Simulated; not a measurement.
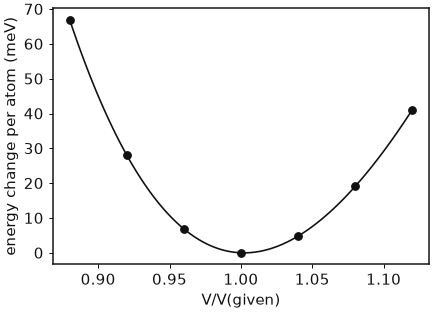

The plot gives the computed energy change per atom against V/V(given) for Al, space group P6/mmm (No. 191).

Starting cell:
```cif
data_structure
_symmetry_space_group_name_H-M 'P 1'
_symmetry_Int_Tables_number 1
_cell_length_a 4.6116
_cell_length_b 4.6116
_cell_length_c 2.8551
_cell_angle_alpha 90.000
_cell_angle_beta 90.000
_cell_angle_gamma 120.000
_cell_volume 52.59
loop_
_atom_site_label
_atom_site_type_symbol
_atom_site_fract_x
_atom_site_fract_y
_atom_site_fract_z
_atom_site_occupancy
Al1 Al 0.00000 0.00000 0.00000 1
Al2 Al 0.33333 0.66667 0.50000 1
Al3 Al 0.66667 0.33333 0.50000 1
```

Calculation: plane-wave DFT, scalar-relativistic PAW made under PBE with cores redone for the functional, no dispersion; the given relaxed cell is scaled uniformly, energy at zero smearing counts from the unscaled cell, pressure at the given Fermi-Dirac smearing is positive in compression. Level: RPBE, no spin polarisation.

wave cutoff 420 eV; smearing width 0.1 eV; k mesh 9×9×12.

V(given) is 17.53 Å³/atom.

From this curve and the settings, what does the calculation give for the pressure at the same points?

The pressure falls from 11.20 GPa at V/V(given) 0.88 to −5.76 GPa at 1.12, and changes sign near 1.00.

| V/V(given) | pressure (GPa) |
| --- | --- |
| 0.88 | 11.20 |
| 0.92 | 6.70 |
| 0.96 | 3.06 |
| 1.00 | 0.11 |
| 1.04 | −2.27 |
| 1.08 | −4.20 |
| 1.12 | −5.76 |

Cost: 7 timed runs behind this (RPBE equation of state; inputs of 3 atoms) took 1 to 1.7 s of wall time each (median 1.3 s), on 2 threads of Intel Xeon Platinum 8375C (Ice Lake). The hosts were shared with other jobs. The program was a development build.
